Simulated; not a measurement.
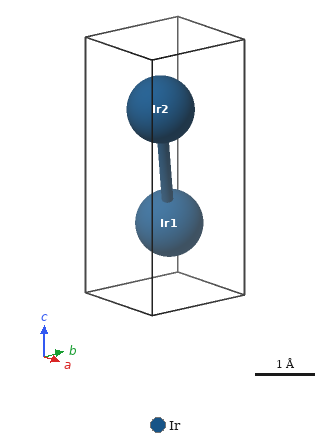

The starting structure (ball-and-stick view of the cell of the calculation, seen slightly off an axis; atoms are numbered from 1 in the order of the input). An atom can appear more than once, as a periodic image.

**Ir: geometry relaxation**

The run: geometry relaxation of Ir (P6₃/mmc, 2 atoms in the cell). Method and program: DFT, PBE, PAW with the program's default frozen-core files, scalar-relativistic, no spin polarisation.

The structure was built on a prototype by a generator; it need not be a known phase. It belongs to a series of runs on one base structure; here: bulk cell relaxed. Figures and captions count atoms from 1; the log counts them from 0 in places.

What the program printed:
```
Engine: dft, x86_64-unknown-linux-gnu
Pseudopotentials: kind: paw
Pseudopotential: Ir, paw, valence charge 17, recommended cutoff 420 eV (normal), Ir.paw
Functional definition: PBE
  parameter kappa = 0.804
  parameter beta = 0.06672455060314922
  exchange = pbe_x(kappa = kappa, mu = beta*pi^2/3)
  correlation = pbe_c(beta = beta)
Crystal: 2 atoms, lattice volume = 29.014 Å³
Basis set: ecut = 420 eV, 573 PW (Γ), exchange–correlation on 40×40×60 points (8 copies of the dense FFT grid, shifted against one another)
Bands: 21, of which v1, the nominal top of the filled ones, is band 17 counted from 1 (16 counted from 0)
Symmetry: 24 space group operations
Space group: P63/mmc (ITA 194), of the structure as read, at distance tolerance 3.1e-5 Å
k-points: 222 of 3240
Non-local potential: Ir, projectors of the file, l = 0: 3, l = 1: 2, l = 2: 2, l = 3: 1
PAW form: soft (Blöchl's): semilocal exchange-correlation on the pseudo side does not see the compensation charge
PAW one-centre angular grid: Ir, 590 points (default); XC on 64 Gauss nodes
Initial density: superposition of atomic densities (neutral atoms: chi_scale 0, normalization atom), corrected by the library's trained network
Initial wavefunctions: pseudopotential atomic-orbital guess
Functional: x = pbe(κ = 0.804, μ = 0.2195149727645171), c = pbe(β = 0.06672455060314922)
SCF iter   1: F=—  HF=-23870.488622 eV  |F-HF|=—  |Δ(HF+E_count)|=         —  Δρ=8.10e-3  dr2=6.17e-3  ethr=1.77e-3  ⟨swp⟩=4.7  Hψ=17994  notcnv=0
preconditioner: auto → none  [metal: Δε(μ)=0.008 eV  Ē_g=7.831 eV  σ=0.080 eV  W_gap=0.02  n_scr=8 (ndim 8)  ℏωp=29.2 eV  f_vac=0.000  D(μ)=2.30/eV (n_scr^D=22)  sad-step TF]
SCF iter   2: F=—  HF=-23870.492562 eV  |F-HF|=—  |Δ(HF+E_count)|=   3.94e-3  Δρ=4.79e-3  dr2=2.23e-3  ethr=1.81e-5  ⟨swp⟩=2.1  Hψ=7716  notcnv=0
SCF iter   3: F=—  HF=-23870.494236 eV  |F-HF|=—  |Δ(HF+E_count)|=   1.67e-3  Δρ=2.61e-4  dr2=6.86e-6  ethr=6.57e-6  ⟨swp⟩=2.0  Hψ=6673  notcnv=0
SCF iter   4: F=—  HF=-23870.494265 eV  |F-HF|=—  |Δ(HF+E_count)|=   2.94e-5  Δρ=4.57e-5  dr2=4.02e-7  ethr=2.02e-8  ⟨swp⟩=2.0  Hψ=6867  notcnv=0
iter 5 did not close the SCF: its close was put off for the readings that it lacked (scf_convergence_deferred on its scf_iter line)
SCF iter   5: F=-23870.494265 eV  HF=-23870.494265 eV  |F-HF|=8.52e-9  |Δ(HF+E_count)|=   8.41e-8  Δρ=1.01e-5  dr2=1.58e-8  ethr=1.18e-9  ⟨swp⟩=2.0  Hψ=7637  notcnv=0
SCF iter   6: F=-23870.494265 eV  HF=-23870.494265 eV  |F-HF|=5.09e-11  |Δ(HF+E_count)|=   4.03e-9  Δρ=1.52e-6  dr2=1.62e-10  ethr=4.65e-11  ⟨swp⟩=4.8  Hψ=24666  notcnv=0
SCF 1 converged in 6 iterations: F = -23870.494265 eV  dr2 = 1.62e-10
  greatest PAW one-centre occupation: 1.000 electrons in one spin orbital (limit 2), on the Ir atom at site 1 (counted from 0), in its partial waves of l = 0
relax step   1: F+E_penalty+E_count = -23870.49426507 eV  Δ(F+E_penalty+E_count) = +0.000e0 eV  max|allowed force component| = 6.014e-17 eV/Å  Δτ_max = 0.0000 Å  P = +1.518 GPa  Ω = 29.014 Å³  (6 SCF iters, dr2 threshold 1.00e-7 eV, accepted)
Crystal: 2 atoms, lattice volume = 29.394 Å³
Initial density: handed on by an earlier stage of this run
Initial wavefunctions: those handed on with the density
iter 1 solved again at ethr=1.75e-7 eV; its pass at ethr=3.10e-3 eV (dr2=5.95e-5 eV) is discarded
SCF iter   1: F=—  HF=-23870.492356 eV  |F-HF|=—  |Δ(HF+E_count)|=         —  Δρ=5.89e-4  dr2=6.96e-5  ethr=1.75e-7  ⟨swp⟩=2.8  Hψ=26637  notcnv=0
preconditioner: auto → none  [metal: Δε(μ)=0.001 eV  Ē_g=7.701 eV  σ=0.080 eV  W_gap=0.00  n_scr=8 (ndim 8)  ℏωp=29.1 eV  f_vac=0.000  D(μ)=2.37/eV (n_scr^D=22)]
SCF iter   2: F=—  HF=-23870.492364 eV  |F-HF|=—  |Δ(HF+E_count)|=   8.35e-6  Δρ=2.44e-4  dr2=6.25e-6  ethr=1.75e-7  ⟨swp⟩=2.0  Hψ=6568  notcnv=0
SCF iter   3: F=—  HF=-23870.492365 eV  |F-HF|=—  |Δ(HF+E_count)|=   1.57e-6  Δρ=6.15e-5  dr2=3.97e-7  ethr=1.84e-8  ⟨swp⟩=1.0  Hψ=4717  notcnv=0
iter 4 did not close the SCF: its close was put off for the readings that it lacked (scf_convergence_deferred on its scf_iter line)
SCF iter   4: F=-23870.492366 eV  HF=-23870.492366 eV  |F-HF|=8.88e-10  |Δ(HF+E_count)|=   1.66e-7  Δρ=4.14e-6  dr2=1.32e-9  ethr=1.17e-9  ⟨swp⟩=2.5  Hψ=6577  notcnv=0
iter 5 did not close the SCF: its close was put off for the readings that it lacked (scf_convergence_deferred on its scf_iter line)
SCF iter   5: F=-23870.492366 eV  HF=-23870.492366 eV  |F-HF|=7.28e-12  |Δ(HF+E_count)|=   1.13e-9  Δρ=6.47e-7  dr2=2.99e-11  ethr=3.87e-12  ⟨swp⟩=2.5  Hψ=8909  notcnv=0
SCF iter   6: F=-23870.492366 eV  HF=-23870.492366 eV  |F-HF|=3.64e-12  |Δ(HF+E_count)|=  3.64e-12  Δρ=9.39e-8  dr2=8.83e-13  ethr=1.00e-12  ⟨swp⟩=4.0  Hψ=19504  notcnv=0
SCF 2 converged in 6 iterations: F = -23870.492366 eV  dr2 = 8.83e-13
relax step   2: F+E_penalty+E_count = -23870.49236562 eV  Δ(F+E_penalty+E_count) = +1.899e-3 eV  max|allowed force component| = 1.249e-16 eV/Å  Δτ_max = 0.0000 Å  P = -2.898 GPa  Ω = 29.394 Å³  energy of the carried Pulay correction = -1.921e-4 eV  (6 SCF iters, dr2 threshold 2.00e-7 eV, rejected (line search))
Crystal: 2 atoms, lattice volume = 29.144 Å³
iter 1 solved again at ethr=6.00e-8 eV; its pass at ethr=3.10e-3 eV (dr2=2.04e-5 eV) is discarded
SCF iter   1: F=—  HF=-23870.494787 eV  |F-HF|=—  |Δ(HF+E_count)|=         —  Δρ=3.87e-4  dr2=3.01e-5  ethr=6.00e-8  ⟨swp⟩=3.5  Hψ=26166  notcnv=0
preconditioner: auto → none  [metal: Δε(μ)=0.012 eV  Ē_g=7.785 eV  σ=0.080 eV  W_gap=0.04  n_scr=8 (ndim 8)  ℏωp=29.2 eV  f_vac=0.000  D(μ)=2.33/eV (n_scr^D=22)]
SCF iter   2: F=—  HF=-23870.494805 eV  |F-HF|=—  |Δ(HF+E_count)|=   1.78e-5  Δρ=1.59e-4  dr2=2.64e-6  ethr=6.00e-8  ⟨swp⟩=2.0  Hψ=6633  notcnv=0
SCF iter   3: F=—  HF=-23870.494803 eV  |F-HF|=—  |Δ(HF+E_count)|=   2.28e-6  Δρ=4.09e-5  dr2=1.69e-7  ethr=7.75e-9  ⟨swp⟩=1.0  Hψ=4662  notcnv=0
SCF iter   4: F=—  HF=-23870.494803 eV  |F-HF|=—  |Δ(HF+E_count)|=   7.55e-8  Δρ=2.61e-6  dr2=5.45e-10  ethr=4.97e-10  ⟨swp⟩=2.5  Hψ=6709  notcnv=0
iter 5 did not close the SCF: its close was put off for the readings that it lacked (scf_convergence_deferred on its scf_iter line)
SCF iter   5: F=-23870.494803 eV  HF=-23870.494803 eV  |F-HF|=7.28e-12  |Δ(HF+E_count)|=  4.40e-10  Δρ=3.58e-7  dr2=8.96e-12  ethr=1.60e-12  ⟨swp⟩=2.6  Hψ=8825  notcnv=0
SCF iter   6: F=-23870.494803 eV  HF=-23870.494803 eV  |F-HF|=3.64e-12  |Δ(HF+E_count)|=  7.28e-12  Δρ=5.00e-8  dr2=2.64e-13  ethr=1.00e-12  ⟨swp⟩=3.6  Hψ=18321  notcnv=0
SCF 3 converged in 6 iterations: F = -23870.494803 eV  dr2 = 2.64e-13
relax step   3: F+E_penalty+E_count = -23870.49480281 eV  Δ(F+E_penalty+E_count) = -5.377e-4 eV  max|allowed force component| = 7.401e-17 eV/Å  Δτ_max = 0.0000 Å  P = -0.027 GPa  Ω = 29.144 Å³  energy of the carried Pulay correction = -6.580e-5 eV  (6 SCF iters, accepted)
Initial wavefunctions: pseudopotential atomic-orbital guess (no wavefunctions were taken with the density)
iter 1 solved again at ethr=5.05e-9 eV; its pass at ethr=3.10e-3 eV (dr2=1.72e-6 eV) is discarded
SCF iter   1: F=—  HF=-23870.494848 eV  |F-HF|=—  |Δ(HF+E_count)|=         —  Δρ=1.51e-5  dr2=1.14e-8  ethr=5.05e-9  ⟨swp⟩=4.0  Hψ=33589  notcnv=0
SCF iter   2: F=—  HF=-23870.494870 eV  |F-HF|=—  |Δ(HF+E_count)|=   2.13e-5  Δρ=7.18e-6  dr2=2.28e-9  ethr=3.37e-11  ⟨swp⟩=2.5  Hψ=8607  notcnv=0
SCF iter   3: F=—  HF=-23870.494870 eV  |F-HF|=—  |Δ(HF+E_count)|=  2.80e-10  Δρ=9.96e-7  dr2=1.16e-10  ethr=6.70e-12  ⟨swp⟩=2.2  Hψ=7477  notcnv=0
iter 4 did not close the SCF: its close was put off for the readings that it lacked (scf_convergence_deferred on its scf_iter line)
SCF iter   4: F=-23870.494870 eV  HF=-23870.494870 eV  |F-HF|=3.64e-12  |Δ(HF+E_count)|=  1.09e-11  Δρ=2.32e-7  dr2=5.32e-12  ethr=1.00e-12  ⟨swp⟩=2.0  Hψ=8462  notcnv=0
iter 5 did not close the SCF: its close was put off for the readings that it lacked (scf_convergence_deferred on its scf_iter line)
SCF iter   5: F=-23870.494870 eV  HF=-23870.494870 eV  |F-HF|=0.00e0  |Δ(HF+E_count)|=  7.28e-12  Δρ=3.91e-8  dr2=2.56e-13  ethr=1.00e-12  ⟨swp⟩=1.0  Hψ=4662  notcnv=0
iter 6 did not close the SCF: its close was put off for the readings that it lacked (scf_convergence_deferred on its scf_iter line)
SCF iter   6: F=-23870.494870 eV  HF=-23870.494870 eV  |F-HF|=7.28e-12  |Δ(HF+E_count)|=  3.64e-12  Δρ=1.11e-8  dr2=1.52e-14  ethr=1.00e-12  ⟨swp⟩=1.0  Hψ=4662  notcnv=0
iter 7 did not close the SCF: its close was put off for the readings that it lacked (scf_convergence_deferred on its scf_iter line)
SCF iter   7: F=-23870.494870 eV  HF=-23870.494870 eV  |F-HF|=3.64e-12  |Δ(HF+E_count)|=  3.64e-12  Δρ=2.83e-9  dr2=1.19e-15  ethr=1.00e-12  ⟨swp⟩=1.0  Hψ=4662  notcnv=0
SCF iter   8: F=-23870.494870 eV  HF=-23870.494870 eV  |F-HF|=7.28e-12  |Δ(HF+E_count)|=    0.00e0  Δρ=3.15e-10  dr2=5.72e-18  ethr=1.00e-12  ⟨swp⟩=1.9  Hψ=10924  notcnv=0
SCF 4 converged in 8 iterations: F = -23870.494870 eV  dr2 = 5.72e-18
relax step   4: F+E_penalty+E_count = -23870.49486962 eV  Δ(F+E_penalty+E_count) = -6.681e-5 eV  max|allowed force component| = 7.401e-17 eV/Å  Δτ_max = 0.0000 Å  P = -0.032 GPa  Ω = 29.144 Å³  stress off target by 3.80e-2 GPa  SCF on the basis re-selected at this cell (its energy is not comparable with the rows above)  (8 SCF iters)
```

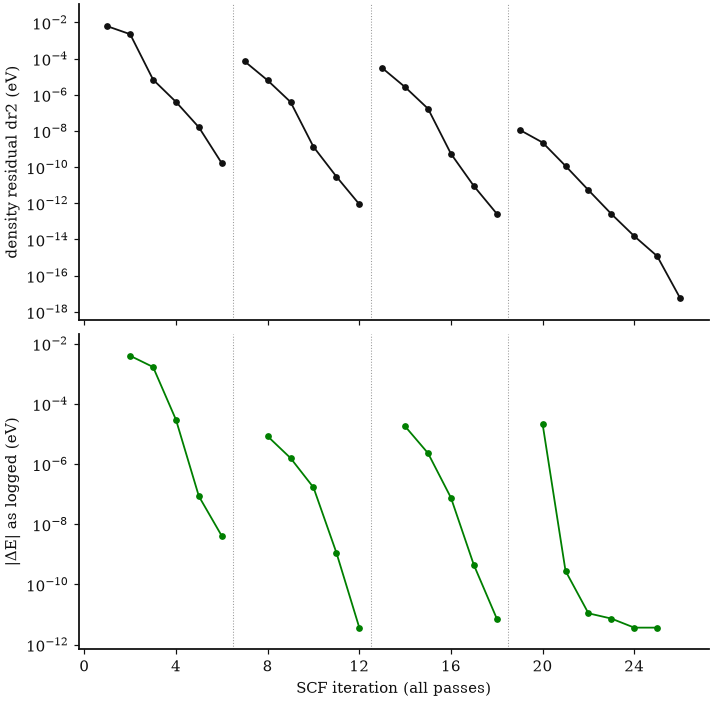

Convergence of the self-consistent field: density residual dr2 and size of the energy change against the SCF iteration. The dotted lines part the SCF passes of the relaxation: geometry steps, rejected trials and re-solves on a re-selected basis. The passes take 6, 6, 6 and 8 iterations.

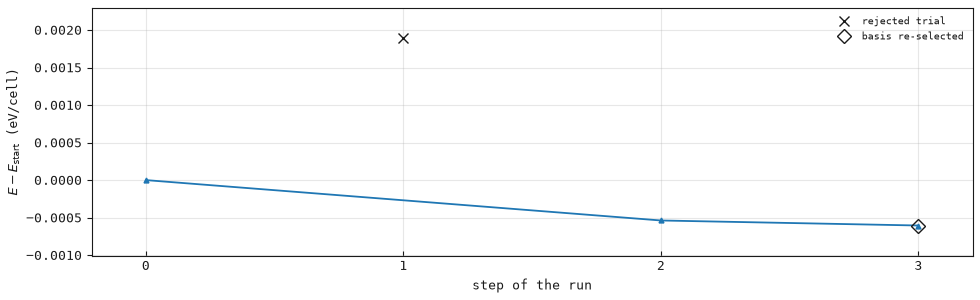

Progress of the relaxation, step by step (the first geometry is step 0 here and step 1 in the log). The energy falls by 0.5 meV per cell of the calculation in 2 geometry steps. All forces vanish by symmetry, so only the cell relaxes. The pressure goes from 1.52 to −0.03 GPa. The line search rejected the trial step at point 1 (counted from 0) and went back. The atoms keep their places relative to the cell (all moves are under 0.005 Å). A last SCF at the same geometry on a re-selected plane-wave basis shifts the energy by −0.1 meV per cell of the calculation.

```
basis re-selected at this cell: Δ(F+E_penalty+E_count) = -6.681e-5 eV, ΔP = -0.005 GPa vs the last step (what re-selecting the basis moved, of the pressure what is left beyond the Pulay correction that the steps carried, after the strain that the cell walked since its last selection, with what the two solves' SCF thresholds leave and, on support functions, any second-order correction that the steps lacked; it is no measure of the basis error at this ecutwfc). This SCF's stress stands 3.80e-2 GPa from its target on what of the cell is left free (relax.cell.stress_tol is 5.00e-2 GPa) and its largest allowed force component is 7.40e-17 eV/Å (relax.f_tol is 5.00e-3 eV/Å): within both
SCF converged after 8 iterations
Free energy (F): -23870.494870 eV
Harris-Foulkes:  -23870.494870 eV  (|F-HF|=7.28e-12)
Internal energy: -23870.444863 eV  (E = F + TS)
E sigma→0 (E₀):  -23870.469866 eV
Entropy (-TS):   -0.050007 eV (-25.003 meV/atom)
Fermi energy:    25.005008 eV
--- Per-component energies (eV) ---
  E_band       = -191.762486
  E_kinetic    = 1244.806131
  E_local      = -2196.385383  (includes V_loc(G=0)·N_el)
  E_nonlocal   = 145.101264
  E_hartree    = 838.942191
  E_xc         = -535.510381
  E_vxc        = -599.621992  (∫ρ·V_xc dr)
  E_paw        = -18446.675899  (= ΣΔE_a)
  E_vpaw       = -463.546997  (= ΣTr[D̂ρ^β])
  E_aug_tail   = 0.000111  (compensation charges beyond the density's cutoff)
  E_ewald      = -4920.722896
  E_smearing   = -0.050007  (= −TS)
  E_closure    = -0.000000  (closes the sum)
  Σ components = -23870.494870   (vs F -23870.494870, Δ=0.00e0)
--- Forces (eV/Å), atoms counted from 1 ---
  atom   1  Ir     0.00000000     0.00000000     0.00000000
  atom   2  Ir    -0.00000000    -0.00000000     0.00000000
  max |Σ_I F_I| component: 9.25e-18 eV/Å
--- Stress (GPa, compression-positive) ---
       -0.038003       0.000000       0.000000
       -0.000000      -0.038003       0.000000
        0.000000       0.000000      -0.020149
  P = ⅓ Tr σ = -0.0321 GPa (-0.321 kbar)
--- Band table (eV; the first three rows and the last of 222) ---
  k-point 0: bands = ["-67.8842", "-67.8247", "-25.1298", "-24.4999", "-24.4999", "-24.4052", "-24.3945", "-24.3945", "14.0679", "17.1048", "21.2179", "21.3091", "21.3091", "21.9405", "21.9405", "22.7043", "22.7043", "24.2419", "25.2629", "25.2629", "31.8270"]
  k-point 1: bands = ["-67.8828", "-67.8262", "-25.1128", "-24.4973", "-24.4973", "-24.4237", "-24.3971", "-24.3971", "14.1784", "17.1106", "21.1663", "21.2568", "21.2568", "21.8830", "21.8830", "22.8420", "22.8420", "23.8174", "25.2607", "25.2607", "32.4153"]
  k-point 2: bands = ["-67.8786", "-67.8304", "-25.0631", "-24.4899", "-24.4899", "-24.4770", "-24.4046", "-24.4046", "14.5010", "17.1073", "21.0271", "21.1595", "21.1595", "21.7315", "21.7315", "22.8616", "23.1871", "23.1871", "25.2299", "25.2299", "33.8727"]
  k-point 221: bands = ["-67.8131", "-67.8131", "-24.9717", "-24.9717", "-24.8165", "-24.8165", "-24.5363", "-24.5363", "18.9168", "18.9168", "19.7457", "19.7457", "20.9911", "20.9911", "22.6905", "22.6905", "25.2920", "25.2920", "31.9632", "31.9632", "32.5654"]
--- Relaxed structure (3 steps of the walk, 2 accepted, 1 SCFs on fresh bases) ---
  F+E_penalty+E_count = -23870.49486962 eV   max|allowed force component| = 7.401e-17 eV/Å   (the final SCF, on the basis selected at the relaxed cell)
  cell:  # Å, volume = 29.1437 Å³
    - [2.7486806737479514, 0.0, 0.0]
    - [-1.3743403368739757, 2.3804272903570527, 0.0]
    - [0.0, 0.0, 4.454150576783957]
  atoms:
    - { symbol: Ir, position: [0.3333333333333333, 0.6666666666666666, 0.25] }
    - { symbol: Ir, position: [0.6666666666666666, 0.3333333333333333, 0.75] }
```

File rho_z.tsv:
```
# z_ang	rho[e/angstrom^3]
# format = dft-planar-average/11
# lattice	2.748680674	0.000000000	0.000000000
# lattice	-1.374340337	2.380427290	0.000000000
# lattice	0.000000000	0.000000000	4.454150577
# sites	2
# site	77	0.000000000	1.586951527	1.113537644
# site	77	1.374340337	0.793475763	3.340612933
0.000000	3.663460e-1
0.148472	3.986263e-1
0.296943	5.150790e-1
0.445415	7.667125e-1
0.593887	1.160861e0
0.742358	1.606995e0
0.890830	1.966205e0
1.039302	2.152106e0
1.187773	2.152106e0
1.336245	1.966205e0
1.484717	1.606995e0
1.633189	1.160861e0
1.781660	7.667125e-1
1.930132	5.150790e-1
2.078604	3.986263e-1
2.227075	3.663460e-1
2.375547	3.986263e-1
2.524019	5.150790e-1
2.672490	7.667125e-1
2.820962	1.160861e0
2.969434	1.606995e0
3.117905	1.966205e0
3.266377	2.152106e0
3.414849	2.152106e0
3.563320	1.966205e0
3.711792	1.606995e0
3.860264	1.160861e0
4.008736	7.667125e-1
4.157207	5.150790e-1
4.305679	3.986263e-1
```

Trajectory as extended XYZ (Å, eV, eV/Å), 4 frames, from step=1 to step=4:
```
2
Lattice="2.7449 0.0000 0.0000 -1.3724 2.3771 0.0000 0.0000 0.0000 4.4467" Properties=species:S:1:pos:R:3:forces:R:3 step=1 energy=-23870.49427 pressure_GPa=1.52
Ir    0.0000    1.5847    1.1117    0.0000   0.0000   0.0000
Ir    1.3724    0.7924    3.3350    0.0000   0.0000   0.0000
2
Lattice="2.7563 0.0000 0.0000 -1.3782 2.3871 0.0000 0.0000 0.0000 4.4675" Properties=species:S:1:pos:R:3:forces:R:3 step=2 energy=-23870.49237 pressure_GPa=-2.90 accepted=F
Ir    0.0000    1.5914    1.1169    0.0000   0.0000   0.0000
Ir    1.3782    0.7957    3.3506    0.0000   0.0000   0.0000
2
Lattice="2.7487 0.0000 0.0000 -1.3743 2.3804 0.0000 0.0000 0.0000 4.4542" Properties=species:S:1:pos:R:3:forces:R:3 step=3 energy=-23870.49480 pressure_GPa=-0.03
Ir    0.0000    1.5870    1.1135    0.0000   0.0000   0.0000
Ir    1.3743    0.7935    3.3406    0.0000   0.0000   0.0000
2
Lattice="2.7487 0.0000 0.0000 -1.3743 2.3804 0.0000 0.0000 0.0000 4.4542" Properties=species:S:1:pos:R:3:forces:R:3 step=4 energy=-23870.49487 pressure_GPa=-0.03
Ir    0.0000    1.5870    1.1135    0.0000   0.0000   0.0000
Ir    1.3743    0.7935    3.3406    0.0000   0.0000   0.0000
```

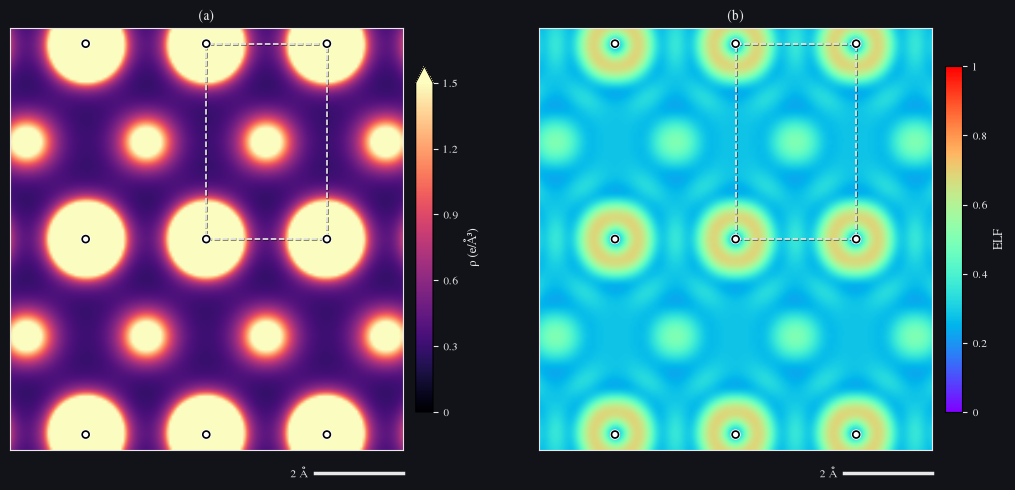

(a) valence pseudo-density; (b) electron localisation function on the (100) plane of the conventional cell. Circles mark the nuclei in the plane (Ir). Ir–Ir (2.75 Å): the density is about 0.42 e/Å³ at the midpoint; the ELF is about 0.35 at the midpoint (metallic bonding. Away from the nuclei the density in this plane falls to 0.28 e/Å³ at its lowest. The strong features right at Ir lie inside the PAW spheres (semicore, d or f shells) and say nothing about bonding. In a PAW calculation such maps are meaningful between the atoms, not at the nuclei.

This output came from the following input.

Input file:
```yaml
crystal:
  lattice:
    - [2.7448628762, 0.0, 0.0]
    - [-1.3724314381, 2.3771209807, 0.0]
    - [0.0, 0.0, 4.4466778595]
  atoms:
    - { symbol: Ir, position: [0.3333333333, 0.6666666667, 0.25] }
    - { symbol: Ir, position: [0.6666666667, 0.3333333333, 0.75] }
kpoints:
  mp_grid: { grid: [18, 18, 10] }
scf:
  occupations: { method: fermi_dirac, width: 0.08 }
hamiltonian:
  xc: pbe
  pseudopotentials: { kind: paw }
output:
  forces: true
  stress: true
  write_density: true
  write_potential: true
  elf: true
  volumetric_format: npy
relax:
  f_tol: 0.005
  max_steps: 40
  cell: {}
```

Run as:
```bash
dft run input.yaml --threads 2 --pin off --max-ram 4096MiB --backend cpu --events-out ev --progress --plain --runs-dir out
```

Key numbers:

| quantity | value |
| --- | --- |
| outcome | converged |
| space group (tolerance 0.01 Å) | P6₃/mmc (194) |
| electrons treated | 34 |
| free energy | −23870.4949 eV |
| Fermi energy | 25.005 eV |
| pressure | −0.03 GPa |
| final volume | 29.14 Å³ |
| largest force (length of the vector) at the end | under 0.001 eV/Å |
| final cell | a = 2.749 Å, b = 2.749 Å, c = 4.454 Å, α = 90.00°, β = 90.00°, γ = 120.00° |
| hardware | 2 threads of Intel Xeon (Granite Rapids), 32 GiB of memory available, shared host |
| wall time | 5.9 s (CPU time 11 s) |
| peak memory | 0.46 GiB |

Spin–orbit coupling is left out, which matters for Ir.
